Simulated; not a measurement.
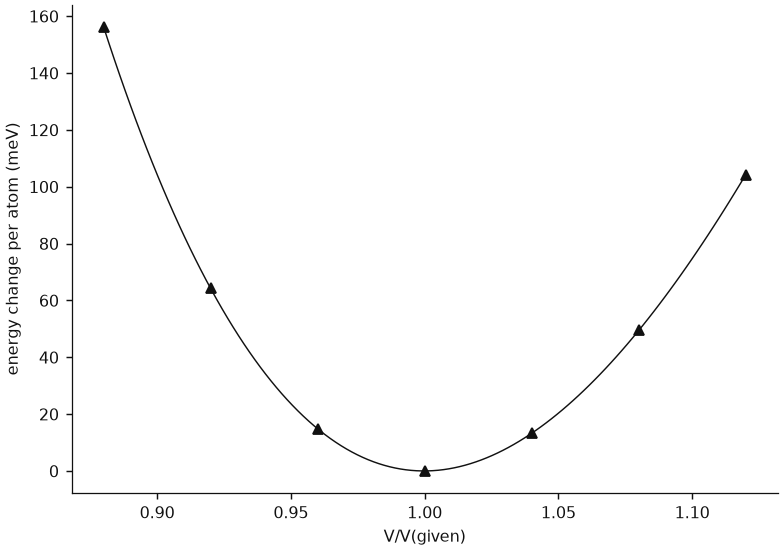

Plotted: energy change per atom against V/V(given) for Cr, space group P6_3/mmc (No. 194).

Starting cell:
```cif
data_structure
_symmetry_space_group_name_H-M 'P 1'
_symmetry_Int_Tables_number 1
_cell_length_a 2.4857
_cell_length_b 2.4857
_cell_length_c 4.4540
_cell_angle_alpha 90.000
_cell_angle_beta 90.000
_cell_angle_gamma 120.000
_cell_volume 23.83
loop_
_atom_site_label
_atom_site_type_symbol
_atom_site_fract_x
_atom_site_fract_y
_atom_site_fract_z
_atom_site_occupancy
Cr1 Cr 0.33333 0.66667 0.25000 1
Cr2 Cr 0.66667 0.33333 0.75000 1
```

How it was computed, with an electronic-structure code: plane-wave DFT, scalar-relativistic PAW made under PBE with cores redone for the functional, no dispersion; the given relaxed cell is scaled uniformly, energy at zero smearing counts from the unscaled cell, pressure at the given Fermi-Dirac smearing is positive in compression. Level: PBE, spin-polarised. The state reached is without moments.

- wave cutoff: 420 eV
- smearing width: 0.05 eV
- k mesh: 16×16×8

V(given) is 11.92 Å³/atom.

From this curve and the settings, what does the calculation give for the pressure at the same points?

The pressure falls from 39.20 GPa at V/V(given) 0.88 to −21.02 GPa at 1.12, and changes sign near 1.00.

```json
{"V/V(given)": "0.88", "pressure (GPa)": "39.20"}
{"V/V(given)": "0.92", "pressure (GPa)": "23.38"}
{"V/V(given)": "0.96", "pressure (GPa)": "10.51"}
{"V/V(given)": "1.00", "pressure (GPa)": "0.04"}
{"V/V(given)": "1.04", "pressure (GPa)": "-8.49"}
{"V/V(given)": "1.08", "pressure (GPa)": "-15.41"}
{"V/V(given)": "1.12", "pressure (GPa)": "-21.02"}
```

Limits of the calculation: search for a lower magnetic state is off.

Cost: 7 timed runs behind this (PBE equation of state; inputs of 2 atoms) took 32 to 47 s of wall time each (median 41 s), on one thread of Intel Xeon Platinum 8259CL (Skylake/Cascade Lake). Launch command: `dft run input.yaml --threads 1 --pin off --max-ram 3584MiB --backend cpu --events-out ev --progress --plain --runs-dir out`. The hosts were shared, and the program was a development build.
